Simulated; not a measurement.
# Mending a geometry relaxation on SiO₂

System: SiO₂ (P-3m1, 3 atoms in the cell).
Method of run 1: DFT, scan0x, dispersion d3bj, plane waves, PAW.

The structure was made by a generator, so it may or may not be a known phase. Text and figures count atoms from 1; the logs count them from 0 in places.

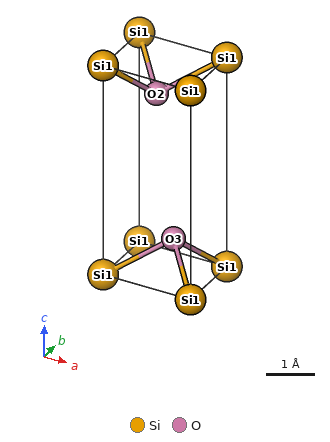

**Figure 1.** The structure as given in the input (ball-and-stick view of the cell of the calculation, seen slightly off an axis; atoms are numbered from 1 in the order of the input). Near neighbours in the crystal (not all of them lie inside the picture): Si has 6 O at 1.80 Å; O has 3 Si at 1.80 Å.

Input file, run 1:
```yaml
crystal:
  lattice:
    - [2.6864178247, 0.0, 0.0]
    - [-1.3432089124, 2.3265060814, 0.0]
    - [0.0, 0.0, 4.5862574355]
  atoms:
    - { symbol: Si, position: [0.0, 0.0, 0.0] }
    - { symbol: O, position: [0.3333333333, 0.6666666667, 0.8003724373] }
    - { symbol: O, position: [0.6666666667, 0.3333333333, 0.1996275627] }
basis:
  ecutwfc: 420
kpoints:
  mp_grid: { grid: [12, 12, 6] }
hamiltonian:
  xc: scan0x
  dispersion: d3bj
scf:
  occupations: { method: gaussian, width: 0.02 }
  max_iter: 50
output:
  forces: true
  eigenvalues: true
  stress: true
relax:
  adjacent_minimum: "off"
  f_tol: 0.01
  max_steps: 80
  cell: { stress_tol: 0.05 }
```

Command:
```bash
dft run input.yaml --threads 1 --pin off --max-ram 2560MiB --backend cpu --events-out ev --progress --plain --runs-dir out
```

Hardware: 1 thread of Intel Xeon (Sapphire Rapids), 176 GiB of memory available, shared host.

Output (run 1):
```
Error: YAML parse error: error: line 15 column 7: hamiltonian.xc: unknown variant `scan0x`, expected one of `lda`, `lda-pw`, `pw92`, `pbe`, `pbesol`, `rpbe`, `revpbe`, `blyp`, `pbe0`, `revpbe0`, `b3lyp`, `b3lyp5`, `hse06`, `wpbeh`, `hiss`, `lc_wpbe`, `cam_b3lyp`, `hf`, `r2scan`, `r2scanh`, `r2scan0`, `r2scan50`
  --> <input>:15:7
   |
13 |   mp_grid: { grid: [12, 12, 6] }
14 | hamiltonian:
15 |   xc: scan0x
   |       ^ hamiltonian.xc: unknown variant `scan0x`, expected one of `lda`, `lda-pw`, `pw92`, `pbe`, `pbesol`, `rpbe`, `revpbe`, `blyp`, `pbe0`, `revpbe0`, `b3lyp`, `b3lyp5`, `hse06`, `wpbeh`, `hiss`, `lc_wpbe`, `cam_b3lyp`, `hf`, `r2scan`, `r2scanh`, `r2scan0`, `r2scan50`
16 |   dispersion: d3bj
17 | scf:
   |
```

What should be changed in this input?

Answer. This input holds a deliberate fault: an unknown functional (`hamiltonian.xc`). The program refused the input: “YAML parse error: error: line 15 column 7: hamiltonian.xc: unknown variant `scan0x`, expected one of `lda`, `lda-pw`, `pw92`, `pbe`, `pbesol`, `rpbe`, `revpbe`, `blyp`, `pbe0`, `revpbe0`, `b3lyp`, `b3lyp5`, `hse06`, `wpbeh`, `hiss`, `lc_wpbe`, `cam_b3lyp`, `hf`, `r2scan`, `r2scanh`, `r2scan0`, `r2scan50` …”

A run of the same system that converges differs from this input as follows (lines with − go, lines with + come):
```diff
-  xc: scan0x
+  xc: pbe
-  max_iter: 50
```

Output, shortened to warnings, some set-up lines, iterations and results (run 2):
```
Basis set: ecut = 420 eV, 549 PW (Γ), exchange–correlation on 36×36×64 points (8 copies of the dense FFT grid, shifted against one another)
Symmetry: 12 space group operations
k-points: 100 of 864
Initial density: superposition of atomic densities (neutral atoms: chi_scale 0, normalization atom), corrected by the library's trained network
[...]
SCF iter   1: F=—  HF=-1773.671723 eV  |F-HF|=—  |Δ(HF+E_count)|=         —  Δρ=2.51e-3  dr2=1.78e-3  ethr=1.77e-3  ⟨swp⟩=6.6  Hψ=8974  notcnv=0
SCF iter   2: F=—  HF=-1773.672159 eV  |F-HF|=—  |Δ(HF+E_count)|=   4.37e-4  Δρ=1.14e-3  dr2=1.73e-4  ethr=1.11e-5  ⟨swp⟩=2.0  Hψ=3120  notcnv=0
SCF iter   3: F=—  HF=-1773.672294 eV  |F-HF|=—  |Δ(HF+E_count)|=   1.35e-4  Δρ=5.99e-4  dr2=3.34e-5  ethr=1.08e-6  ⟨swp⟩=2.2  Hψ=1954  notcnv=0
SCF iter   4: F=—  HF=-1773.672420 eV  |F-HF|=—  |Δ(HF+E_count)|=   1.26e-4  Δρ=1.95e-4  dr2=6.13e-6  ethr=2.09e-7  ⟨swp⟩=2.0  Hψ=1859  notcnv=0
SCF iter   5: F=—  HF=-1773.672423 eV  |F-HF|=—  |Δ(HF+E_count)|=   3.75e-6  Δρ=2.76e-5  dr2=1.08e-7  ethr=3.83e-8  ⟨swp⟩=2.1  Hψ=1812  notcnv=0
[... 23 lines ...]
SCF iter   2: F=—  HF=-1773.672461 eV  |F-HF|=—  |Δ(HF+E_count)|=   6.88e-5  Δρ=2.85e-6  dr2=6.30e-10  ethr=1.06e-11  ⟨swp⟩=4.0  Hψ=3121  notcnv=0
SCF iter   3: F=—  HF=-1773.672461 eV  |F-HF|=—  |Δ(HF+E_count)|=  4.10e-10  Δρ=1.22e-6  dr2=1.31e-10  ethr=3.94e-12  ⟨swp⟩=2.0  Hψ=1872  notcnv=0
SCF iter   4: F=-1773.672461 eV  HF=-1773.672461 eV  |F-HF|=2.80e-11  |Δ(HF+E_count)|=  1.40e-10  Δρ=4.32e-7  dr2=9.87e-12  ethr=1.00e-12  ⟨swp⟩=5.4  Hψ=6788  notcnv=0
SCF 5 converged in 4 iterations: F = -1773.672461 eV  dr2 = 9.87e-12
relax step   5: F+E_penalty+E_count = -1773.67246056 eV  Δ(F+E_penalty+E_count) = -7.625e-5 eV  max|allowed force component| = 1.949e-3 eV/Å  Δτ_max = 0.0000 Å  P = +0.021 …
basis re-selected at this cell: Δ(F+E_penalty+E_count) = -7.625e-5 eV, ΔP = +0.002 GPa vs the last step (what re-selecting the basis moved, of the pressure what is left beyond the Pulay correction that the steps carried, after the strain that the cell walked since its last selection, with what the …
SCF converged after 4 iterations
Free energy (F): -1773.672461 eV
Harris-Foulkes:  -1773.672461 eV  (|F-HF|=2.80e-11)
Internal energy: -1773.672461 eV  (E = F + TS)
E sigma→0 (E₀):  -1773.672461 eV
Fermi energy:    9.136964 eV
--- Per-component energies (eV) ---
  E_band       = -20.103866
  E_kinetic    = 405.029081
  E_local      = -857.255421  (includes V_loc(G=0)·N_el)
  E_nonlocal   = 117.989016
  E_hartree    = 314.535492
  E_xc         = -206.025501
  E_vxc        = -239.741196  (∫ρ·V_xc dr)
  E_paw        = -829.913160  (= ΣΔE_a)
  E_vpaw       = -75.201485  (= ΣTr[D̂ρ^β])
  E_aug_tail   = 0.005098  (compensation charges beyond the density's cutoff)
  E_ewald      = -717.476670
  E_disp       = -0.560394  (pairwise vdW)
  E_smearing   = -0.000000  (= −TS)
  E_closure    = -0.000000  (closes the sum)
  Σ components = -1773.672461   (vs F -1773.672461, Δ=0.00e0)
--- Forces (eV/Å), atoms counted from 1 ---
  atom   1  Si     0.00000000     0.00000000     0.00000000
  atom   2  O     -0.00000000    -0.00000000    -0.00194881
  atom   3  O      0.00000000     0.00000000     0.00194881
  max |Σ_I F_I| component: 2.78e-17 eV/Å
--- Stress (GPa, compression-positive) ---
        0.015373       0.000000       0.000000
        0.000000       0.015373       0.000000
        0.000000       0.000000       0.030964
  P = ⅓ Tr σ = 0.0206 GPa (0.206 kbar)
--- Relaxed structure (3 steps of the walk, 3 accepted, 2 SCFs on fresh bases) ---
  F+E_penalty+E_count = -1773.67246056 eV   max|allowed force component| = 1.949e-3 eV/Å   (the final SCF, on the basis selected at the relaxed cell)
  cell:  # Å, volume = 28.7524 Å³
    - [2.6864638520085817, 2.8868031169004225e-11, 5.281690718739633e-19]
    - [-1.3432319260292913, 2.3265459421735963, -5.281690718674069e-19]
    - [9.016912078271888e-19, -5.205916615391076e-19, 4.600246076102479]
  atoms:
    - { symbol: Si, position: [-6.415235746559957e-35, -1.724626503701856e-36, 1.1591269220898192e-69] }
[...]
```

The two runs side by side:

| quantity | run 1 | run 2 |
| --- | --- | --- |
| outcome | refused | converged |
| free energy per atom (eV) | – | −591.2242 |
| gap on the mesh (eV) | – | 6.15 |
| pressure (GPa) | – | 0.02 |
| volume per atom (Å³) | – | 9.58 |
| largest force (eV/Å) | – | 0.002 |
| SCF iterations | – | 23 |
| irreducible k-points | – | 100 |
